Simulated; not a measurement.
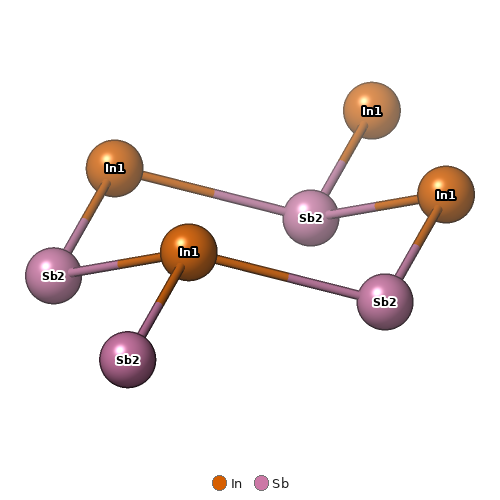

The system is a two-dimensional sheet of InSb of the honeycomb type (2 atoms in the cell); the picture shows the reference structure. The lattice constant and the buckling of a sheet are varied, nothing relaxed. Coordinates scanned: (1) lattice constant a of the sheet (both vectors scaled alike); (2) buckling: height of In1 above Sb2. The scan uses an 8 × 8 grid. Points are written as (first, second). Energies are in meV/atom, from the lowest grid point. Method: DFT PBE+D3(BJ), scalar-relativistic, plane waves, PAW. Settings: cutoff 420 eV, k-mesh 9×9×1, gaussian smearing 0.02 eV, no spin polarisation.

Its coordinates:

```xyz
2
Lattice="4.6540 0.0000 0.0000 -2.3270 4.0305 0.0000 0.0000 0.0000 28.0000" Properties=species:S:1:pos:R:3 pbc="T T T"
In    0.0000    2.6870   14.4150
Sb    2.3270    1.3435   13.5850
```

Range: lattice constant a of the sheet (both vectors scaled alike) from 4.355 to 4.878 Å; buckling: height of In1 above Sb2 from 0.000 to 1.162 Å.

Predict the map.

Answer. The lowest grid point is at (4.654 Å, 0.830 Å). No other kind of well shows on this grid. The highest grid point, (4.355 Å, 0.000 Å), lies 422 meV/atom above the lowest. Round the minimum the valley is somewhat tilted: raising the first coordinate shifts the best value of the second coordinate downwards (coupling k₁₂/√(k₁₁k₂₂) about 0.4).

| second ↓, first → | 4.355 | 4.430 | 4.504 | 4.579 | 4.654 | 4.728 | 4.803 | 4.878 |
| --- | --- | --- | --- | --- | --- | --- | --- | --- |
| 1.162 | 125 | 98 | 86 | 89 | 103 | 126 | 158 | 196 |
| 0.996 | 100 | 56 | 32 | 25 | 31 | 49 | 77 | 113 |
| 0.830 | 123 | 61 | 22 | 3 | 0 | 11 | 34 | 66 |
| 0.664 | 184 | 102 | 49 | 17 | 4 | 8 | 25 | 53 |
| 0.498 | 264 | 165 | 97 | 54 | 33 | 29 | 39 | 61 |
| 0.332 | 343 | 230 | 151 | 99 | 69 | 58 | 64 | 84 |
| 0.166 | 401 | 278 | 192 | 134 | 98 | 85 | 88 | 107 |
| 0.000 | 422 | 296 | 208 | 147 | 110 | 95 | 98 | 117 |

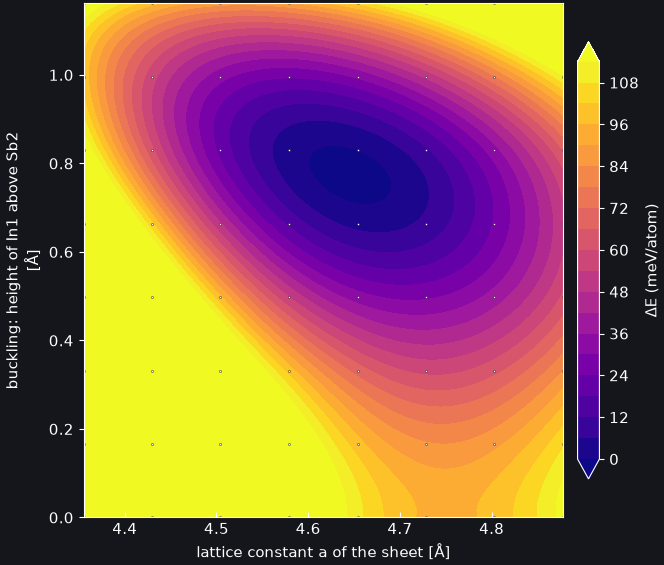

In the figure: filled contours, dots at the grid points, one colour for all values above the top of the scale. Between grid points the surface is interpolated.

Each point was launched as `dft run input.yaml --threads 1 --pin off --max-ram 3072MiB --backend cpu --events-out ev --progress --plain --runs-dir out`. The whole map (64 points run) took 16 min on 1 thread of Intel(R) Xeon(R) Platinum 8488C (Sapphire Rapids), with other jobs on the host.

PAW datasets: the set soft_1.
